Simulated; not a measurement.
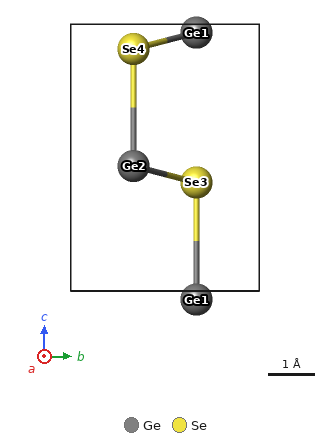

**Figure 1.** The input geometry (ball-and-stick view of the cell of the calculation, along the a axis; atoms are numbered from 1 in the order of the input). An atom can appear more than once, as a periodic image. Near neighbours in the periodic cell (some may lie outside the picture): Ge has 4 Se at 2.56 to 2.77 Å; Se has 4 Ge at 2.56 to 2.77 Å.

**Band-structure calculation of GeSe**

The run: band-structure calculation of GeSe (P6₃mc, 4 atoms in the cell). Method and program: DFT, LDA, plane waves, PAW, no spin polarisation.

The structure was built on a prototype by a generator. The geometry comes from this level: r2SCAN. Figures and captions count atoms from 1; the log counts them from 0 in places.

Log
```
scf.n_extra_bands = 5 over 30 filled bands (N_el = 60.0): the run solves 35 bands
Engine: dft, aarch64-unknown-linux-gnu
Pseudopotentials: kind: paw
Pseudopotential: Ge, paw, valence charge 14, recommended cutoff 420 eV (normal), Ge.paw
Pseudopotential: Se, paw, valence charge 16, recommended cutoff 420 eV (normal), Se.paw
Functional definition: SPW92
  exchange = slater_x
  correlation = pw_c
Crystal: 4 atoms, lattice volume = 114.366 Å³
Basis set: ecut = 420 eV, 2197 PW (Γ)
Bands: 35, of which v1, the nominal top of the filled ones, is band 30 counted from 1 (29 counted from 0)
Symmetry: 12 space group operations
Space group: P63mc (ITA 186), of the structure as read, at distance tolerance 4.9e-5 Å
k-points: 21 of 144 (time reversal used)
Non-local potential: Ge, projectors of the file, l = 0: 2, l = 1: 2, l = 2: 3, l = 3: 1
Non-local potential: Se, projectors of the file, l = 0: 2, l = 1: 2, l = 2: 3, l = 3: 1
PAW form: soft (Blöchl's): semilocal exchange-correlation on the pseudo side does not see the compensation charge
PAW frozen core: Ge, regenerated for the run's functional, and the local potential with it (the file was generated under x = pbe(κ = 0.804, μ = 0.2195149727645171), c = pbe(β = 0.06672455060314922))
PAW frozen core: Se, regenerated for the run's functional, and the local potential with it (the file was generated under x = pbe(κ = 0.804, μ = 0.2195149727645171), c = pbe(β = 0.06672455060314922))
PAW one-centre angular grid: Ge, 590 points (default); XC on 64 Gauss nodes
PAW one-centre angular grid: Se, 590 points (default); XC on 64 Gauss nodes
Initial density: superposition of atomic densities (neutral atoms: chi_scale 0, normalization atom), corrected by the library's trained network
Initial wavefunctions: pseudopotential atomic-orbital guess
Functional: x = slater, c = lda
SCF iter   1: F=—  HF=-19198.125463 eV  |F-HF|=—  |Δ(HF+E_count)|=         —  Δρ=4.44e-3  dr2=1.18e-2  ethr=1.77e-3  ⟨swp⟩=4.2  Hψ=2345  notcnv=0  defer=41
preconditioner: auto → Resta (q_TF=auto, 2.450 Å⁻¹)  ε∞=4.4  [insulator: Δε(μ)=0.927 eV  Ē_g=8.471 eV  n_scr=22 (ndim 8)  ℏωp=15.5 eV  f_vac=0.161  ε∞_Penn≈4.4]
SCF iter   2: F=—  HF=-19198.120216 eV  |F-HF|=—  |Δ(HF+E_count)|=   5.25e-3  Δρ=2.11e-3  dr2=2.88e-3  ethr=1.96e-5  ⟨swp⟩=2.4  Hψ=1227  notcnv=0  defer=61
SCF iter   3: F=—  HF=-19198.119307 eV  |F-HF|=—  |Δ(HF+E_count)|=   9.08e-4  Δρ=4.77e-4  dr2=1.77e-4  ethr=4.80e-6  ⟨swp⟩=2.0  Hψ=958  notcnv=0  defer=61
SCF iter   4: F=—  HF=-19198.119226 eV  |F-HF|=—  |Δ(HF+E_count)|=   8.17e-5  Δρ=1.11e-4  dr2=1.88e-5  ethr=2.95e-7  ⟨swp⟩=2.0  Hψ=1144  notcnv=0  defer=41
SCF iter   5: F=—  HF=-19198.119219 eV  |F-HF|=—  |Δ(HF+E_count)|=   6.35e-6  Δρ=3.08e-5  dr2=2.22e-6  ethr=3.14e-8  ⟨swp⟩=2.0  Hψ=1132  notcnv=0  defer=21
SCF iter   6: F=—  HF=-19198.119220 eV  |F-HF|=—  |Δ(HF+E_count)|=   6.04e-7  Δρ=1.31e-5  dr2=3.28e-7  ethr=3.71e-9  ⟨swp⟩=2.0  Hψ=1335  notcnv=0  defer=21
SCF iter   7: F=-19198.119220 eV  HF=-19198.119220 eV  |F-HF|=3.06e-9  |Δ(HF+E_count)|=   3.01e-8  Δρ=4.60e-6  dr2=4.44e-8  ethr=1.67e-10  ⟨swp⟩=12.6  Hψ=5360  notcnv=0
SCF 1 converged in 7 iterations: F = -19198.119220 eV  dr2 = 4.44e-8
  Residual-converged pass: ⟨swp⟩=1.0  Hψ=819  notcnv=0  max |occ|·‖R‖ = 7.0e-9 eV (tolerance 1.0e-8 eV)  dr2=4.44e-8  dr2_onsite=2.14e-8  max |Δocc| = 0.0e0
  greatest PAW one-centre occupation: 1.000 electrons in one spin orbital (limit 2), on the Se atom at site 3 (counted from 0), in its partial waves of l = 2
NSCF: frozen V_eff on 8 k-points
SCF converged after 7 iterations
Free energy (F): -19198.119220 eV
Harris-Foulkes:  -19198.119220 eV  (|F-HF|=3.06e-9)
Internal energy: -19198.119220 eV  (E = F + TS)
E sigma→0 (E₀):  -19198.119220 eV
Fermi energy:    5.947953 eV
--- Per-component energies (eV) ---
  E_band       = -1211.254152
  E_kinetic    = 455.164475
  E_local      = -10668.186818  (includes V_loc(G=0)·N_el)
  E_nonlocal   = -345.550739
  E_hartree    = 4928.348120
  E_xc         = -355.583050
  E_vxc        = -324.150631  (∫ρ·V_xc dr)
  E_paw        = -7524.592869  (= ΣΔE_a)
  E_vpaw       = -185.216766  (= ΣTr[D̂ρ^β])
  E_aug_tail   = -0.000609  (compensation charges beyond the density's cutoff)
  E_ewald      = -5695.969106
  E_core_change = 8.251377  (= ΣΔE_core)
  E_smearing   = -0.000000  (= −TS)
  E_closure    = 0.000000  (closes the sum)
  Σ components = -19198.119220   (vs F -19198.119220, Δ=0.00e0)
--- Forces (eV/Å), atoms counted from 1 ---
  atom   1  Ge    -0.00000000     0.00000000    -0.05864389
  atom   2  Ge     0.00000000    -0.00000000    -0.05864389
  atom   3  Se     0.00000000     0.00000000     0.05863727
  atom   4  Se     0.00000000    -0.00000000     0.05863727
  max |Σ_I F_I| component: 1.32e-5 eV/Å
--- Stress (GPa, compression-positive) ---
       -2.614097      -0.000000      -0.000000
        0.000000      -2.614097      -0.000000
        0.000000       0.000000      -2.180161
  P = ⅓ Tr σ = -2.4695 GPa (-24.695 kbar)
--- Band table (eV; the first three rows and the last of 21) ---
  k-point 0: bands = ["-41.8727", "-41.8727", "-41.8678", "-41.8678", "-41.8676", "-41.8676", "-41.8623", "-41.8623", "-41.8623", "-41.8623", "-18.8886", "-18.8886", "-18.8886", "-18.8886", "-18.8750", "-18.8678", "-18.8665", "-18.8665", "-18.8616", "-18.8616", "-8.0896", "-6.6514", "-1.7894", "0.4353", "1.4649", "2.3133", "2.3133", "3.8090", "3.8986", "3.8986", "6.8921", "6.8921", "8.8797", "8.8797", "10.2247"]
  k-point 1: bands = ["-41.8727", "-41.8727", "-41.8678", "-41.8678", "-41.8676", "-41.8676", "-41.8623", "-41.8623", "-41.8623", "-41.8623", "-18.8887", "-18.8887", "-18.8887", "-18.8887", "-18.8738", "-18.8686", "-18.8657", "-18.8657", "-18.8622", "-18.8622", "-7.9199", "-6.9154", "-1.6721", "-0.2231", "2.3155", "2.5013", "2.5013", "3.6104", "3.6104", "4.6688", "7.0504", "7.0504", "8.4083", "8.4083", "8.4705"]
  k-point 2: bands = ["-41.8727", "-41.8727", "-41.8677", "-41.8677", "-41.8677", "-41.8677", "-41.8623", "-41.8623", "-41.8623", "-41.8623", "-18.8888", "-18.8888", "-18.8888", "-18.8888", "-18.8710", "-18.8710", "-18.8639", "-18.8639", "-18.8639", "-18.8639", "-7.4630", "-7.4630", "-1.1458", "-1.1458", "3.0069", "3.0069", "3.0069", "3.0069", "4.2212", "4.2212", "7.5987", "7.5987", "7.5987", "7.5987", "8.4645"]
  k-point 20: bands = ["-41.8727", "-41.8727", "-41.8677", "-41.8677", "-41.8677", "-41.8677", "-41.8623", "-41.8623", "-41.8623", "-41.8623", "-18.8893", "-18.8893", "-18.8876", "-18.8876", "-18.8704", "-18.8704", "-18.8642", "-18.8642", "-18.8638", "-18.8638", "-7.0340", "-7.0340", "-2.6676", "-2.6676", "1.7651", "1.7651", "3.9415", "3.9415", "5.9480", "5.9480", "7.3152", "7.3152", "8.0758", "8.0758", "10.2275"]
```

File bands.tsv
```
# k_distance	band_0	band_1	band_2	band_3	band_4	band_5	band_6	band_7	band_8	band_9	band_10	band_11	band_12	band_13	band_14	band_15	band_16	band_17	band_18	band_19	band_20	band_21	band_22	band_23	band_24	band_25	band_26	band_27	band_28	band_29	band_30	band_31	band_32	band_33	band_34
# fermi_ev = 5.947953
# lock_threshold_ev = 1e-6
# [0, 0, 0] at k_distance = 0.000000
# [0.5, 0, 0] at k_distance = 0.762247
# [0.3333333333, 0.3333333333, 0] at k_distance = 1.202330
# [0, 0, 0.5] at k_distance = 2.234321
# [0.5, 0, 0.5] at k_distance = 2.996567
# [0.3333333333, 0.3333333333, 0.5] at k_distance = 3.436651
# [0.223958, 0.388021, 0] at k_distance = 3.994470
# [-0.088542, 0.177083, 0] at k_distance = 4.689862
# levels_relative_to = fermi_ev
# free_energy_ev = -19198.119220
# largest_residual_norms_ev = 2.730e-4 2.988e-4 1.937e-4 1.953e-4 2.282e-4 2.835e-4 2.460e-4 2.621e-4 2.514e-4 2.544e-4 3.195e-4 3.729e-4 3.532e-4 4.149e-4 4.007e-4 3.938e-4 3.584e-4 3.847e-4 3.763e-4 4.175e-4 4.246e-4 5.177e-4 4.073e-4 6.385e-4 6.605e-4 6.301e-4 7.712e-4 8.295e-4 9.041e-4 1.237e-3 1.017e-3 1.246e-3 5.054e-4 1.209e-3 1.189e-3
0.000000	-47.820681	-47.820605	-47.815790	-47.815790	-47.815505	-47.815505	-47.810269	-47.810269	-47.810246	-47.810246	-24.836603	-24.836603	-24.836524	-24.836524	-24.822933	-24.815704	-24.814442	-24.814442	-24.809541	-24.809541	-14.037576	-12.599356	-7.737359	-5.512630	-4.483056	-3.634674	-3.634674	-2.138904	-2.049343	-2.049343	0.944141	0.944141	2.931737	2.931737	4.276713
0.762247	-47.820652	-47.820629	-47.815819	-47.815728	-47.815578	-47.815489	-47.810293	-47.810284	-47.810239	-47.810219	-24.838449	-24.836967	-24.836064	-24.834956	-24.818924	-24.817081	-24.815138	-24.813548	-24.810769	-24.809000	-13.356605	-12.822433	-8.208307	-7.540383	-4.628468	-4.328825	-3.551536	-2.460906	-2.151201	-0.468624	2.288960	2.826080	3.681764	4.520170	5.239850
1.202330	-47.820640	-47.820640	-47.815833	-47.815651	-47.815651	-47.815466	-47.810299	-47.810260	-47.810260	-47.810212	-24.837636	-24.837636	-24.836379	-24.834736	-24.817839	-24.817839	-24.815554	-24.812120	-24.812120	-24.808758	-13.061642	-13.061642	-7.958465	-7.958465	-5.004099	-4.065139	-4.065139	-2.950001	-0.194749	-0.194749	2.317407	2.317407	2.623769	4.197217	5.173684
2.234321	-47.820638	-47.820638	-47.815650	-47.815650	-47.815650	-47.815650	-47.810258	-47.810258	-47.810258	-47.810258	-24.836737	-24.836737	-24.836737	-24.836737	-24.818993	-24.818993	-24.811858	-24.811858	-24.811858	-24.811858	-13.410938	-13.410938	-7.093743	-7.093743	-2.941102	-2.941102	-2.941102	-2.941102	-1.726785	-1.726785	1.650701	1.650701	1.650701	1.650701	2.516522
2.996567	-47.820637	-47.820637	-47.815655	-47.815655	-47.815648	-47.815648	-47.810265	-47.810265	-47.810251	-47.810251	-24.837322	-24.837322	-24.835583	-24.835583	-24.818425	-24.818425	-24.812027	-24.812027	-24.811834	-24.811834	-13.035658	-13.035658	-8.503863	-8.503863	-3.559916	-3.559916	-2.499566	-2.499566	-0.926618	-0.926618	1.342840	1.342840	3.207638	3.207638	4.014853
3.436651	-47.820635	-47.820635	-47.815649	-47.815649	-47.815648	-47.815648	-47.810256	-47.810256	-47.810251	-47.810251	-24.837208	-24.837208	-24.835588	-24.835588	-24.818378	-24.818378	-24.812160	-24.812160	-24.811717	-24.811717	-12.981961	-12.981961	-8.615521	-8.615521	-4.182846	-4.182846	-2.006491	-2.006491	0.000000	0.000000	1.367238	1.367238	2.127836	2.127836	4.279533
3.994470	-47.820646	-47.820632	-47.815830	-47.815685	-47.815616	-47.815469	-47.810296	-47.810267	-47.810248	-47.810212	-24.837969	-24.837341	-24.836290	-24.834792	-24.818380	-24.817383	-24.815473	-24.812751	-24.811494	-24.808806	-13.212636	-12.925848	-8.108779	-7.757752	-4.903330	-4.312099	-3.798896	-2.862432	-0.913032	0.101261	1.911279	2.678660	2.857776	4.505748	4.931216
4.689862	-47.820680	-47.820614	-47.815796	-47.815779	-47.815523	-47.815502	-47.810276	-47.810272	-47.810248	-47.810241	-24.837031	-24.836847	-24.836338	-24.836134	-24.822173	-24.815881	-24.814613	-24.814247	-24.809785	-24.809409	-13.934692	-12.602636	-7.888994	-6.009319	-4.804198	-3.843812	-2.944017	-2.438190	-2.137754	-1.503936	0.874811	1.333292	2.883858	3.380194	4.319638
```

File v_z.tsv
```
# z_ang	v_es[eV]	v_tot[eV]
# format = dft-planar-average/11
# xc	lda
# density_cutoff_ev	1680
# datasets	Ge=:simpson_from_first_knot:soft:shift=-2816765	Se=:simpson_from_first_knot:soft:shift=-2261459
# lattice	4.759086255	-0.000000000	0.000000000
# lattice	-2.379543128	4.121489596	0.000000000
# lattice	0.000000000	0.000000000	5.830676000
# sites	4
# site	32	0.000000000	2.747659730	-0.185396121
# site	32	2.379543128	1.373829865	2.729941878
# site	34	0.000000000	2.747659730	2.371899621
# site	34	2.379543128	1.373829865	5.287237621
0.000000	4.922228e-1	-9.788297e0
0.145767	1.698554e0	-7.995801e0
0.291534	3.395059e0	-5.615305e0
0.437301	5.186956e0	-3.122383e0
0.583068	6.739043e0	-9.372387e-1
0.728834	7.929178e0	7.655941e-1
0.874601	8.658762e0	1.845417e0
1.020368	9.014154e0	2.354631e0
1.166135	9.064476e0	2.348388e0
1.311902	8.784749e0	1.812651e0
1.457669	8.046908e0	6.541532e-1
1.603436	6.873152e0	-1.056781e0
1.749203	5.589138e0	-2.949466e0
1.894970	4.298197e0	-4.889298e0
2.040737	3.004525e0	-6.829111e0
2.186503	1.844308e0	-8.569596e0
2.332270	8.960970e-1	-9.951240e0
2.478037	1.934404e-1	-1.086086e1
2.623804	-1.772347e-1	-1.118031e1
2.769571	-1.098770e-1	-1.083735e1
2.915338	4.922228e-1	-9.788297e0
3.061105	1.698554e0	-7.995801e0
3.206872	3.395059e0	-5.615305e0
3.352639	5.186956e0	-3.122383e0
3.498406	6.739043e0	-9.372387e-1
3.644172	7.929178e0	7.655941e-1
3.789939	8.658762e0	1.845417e0
3.935706	9.014154e0	2.354631e0
4.081473	9.064476e0	2.348388e0
4.227240	8.784749e0	1.812651e0
4.373007	8.046908e0	6.541532e-1
4.518774	6.873152e0	-1.056781e0
4.664541	5.589138e0	-2.949466e0
4.810308	4.298197e0	-4.889298e0
4.956075	3.004525e0	-6.829111e0
5.101841	1.844308e0	-8.569596e0
5.247608	8.960970e-1	-9.951240e0
5.393375	1.934404e-1	-1.086086e1
5.539142	-1.772347e-1	-1.118031e1
5.684909	-1.098770e-1	-1.083735e1
```

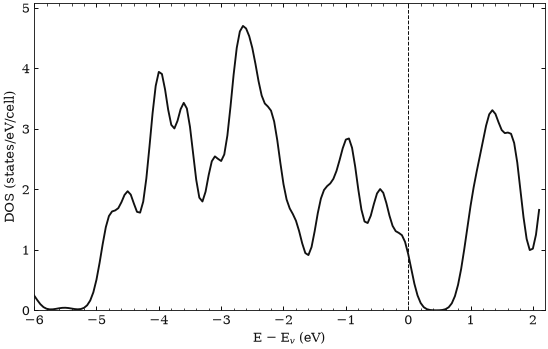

**Figure 2.** Density of states (the curve is built from the levels of the k mesh with Gaussians 0.3 eV wide, which also blur the band edges), with energies from the valence-band top. There is a gap of 0.90 eV on the k-point mesh. The curves stop near 2.1 eV above the Fermi level, where the computed bands end. Small ripples come from the finite k-point mesh.

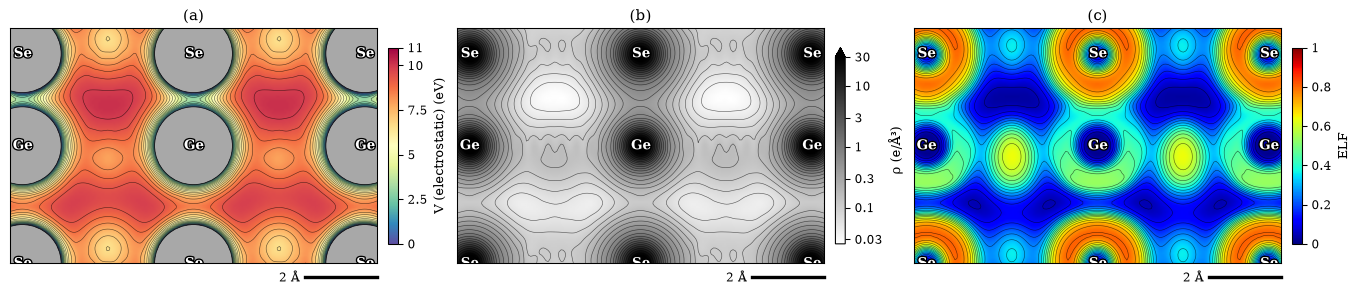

**Figure 3.** (a) electrostatic potential (local pseudopotential plus Hartree) felt by an electron; (b) valence charge density (pseudo); (c) electron localisation function on the (100) plane of the conventional cell. Grey discs, where drawn, cover atomic cores. Ge–Se (2.56 Å): ρ is about 0.44 e/Å³ halfway; the ELF is about 0.65 at the midpoint. Away from the nuclei the density in this plane falls to 0.03 e/Å³ at its lowest. Outside the cores the potential energy rises away from the atoms and is highest about 2.0 Å from the nearest atoms; outside the discs it spans about 10 eV, and its zero is arbitrary. The plotted fields are those of the smooth pseudo-waves, so they aren't physical inside the PAW spheres.

This output came from the following input.

Input file
```yaml
crystal:
  lattice:
    - [4.7590862551, 0.0, 0.0]
    - [-2.3795431275, 4.1214895957, 0.0]
    - [0.0, 0.0, 5.8306759998]
  atoms:
    - { symbol: Ge, position: [0.3333333333, 0.6666666667, -0.031796677] }
    - { symbol: Ge, position: [0.6666666667, 0.3333333333, 0.468203323] }
    - { symbol: Se, position: [0.3333333333, 0.6666666667, 0.406796677] }
    - { symbol: Se, position: [0.6666666667, 0.3333333333, 0.906796677] }
kpoints:
  mp_grid: { grid: [6, 6, 4] }
  band_path:
    path:
      - [0.0, 0.0, 0.0]
      - [0.5, 0.0, 0.0]
      - [0.3333333333, 0.3333333333, 0.0]
      - [0.0, 0.0, 0.5]
      - [0.5, 0.0, 0.5]
      - [0.3333333333, 0.3333333333, 0.5]
      - [0.223958, 0.388021, 0.0]
      - [-0.088542, 0.177083, 0.0]
    npoints: 1
hamiltonian:
  xc: lda
scf:
  occupations: { method: fixed }
  n_extra_bands: 5
output:
  forces: true
  stress: true
  eigenvalues: true
  write_density: true
  write_potential: true
  elf: true
  volumetric_format: npy
```

Command:
```bash
dft run input.yaml --threads 2 --pin off --max-ram 2211MiB --backend cpu --events-out ev --progress --plain --runs-dir out
```

Key numbers

```json
{"quantity": "outcome", "value": "converged"}
{"quantity": "space group (tolerance 0.01 Å)", "value": "P6₃mc (186)"}
{"quantity": "electrons treated", "value": "60"}
{"quantity": "free energy", "value": "−19198.1192 eV"}
{"quantity": "Fermi energy", "value": "5.948 eV"}
{"quantity": "gap on the k-point mesh", "value": "0.90 eV"}
{"quantity": "pressure", "value": "−2.47 GPa"}
{"quantity": "largest force (length of the vector)", "value": "0.059 eV/Å"}
{"quantity": "hardware", "value": "2 threads of Arm Neoverse V1, 24 GiB of memory available, shared host"}
{"quantity": "wall time", "value": "6.6 s (CPU time 13 s)"}
{"quantity": "peak memory", "value": "0.32 GiB"}
```
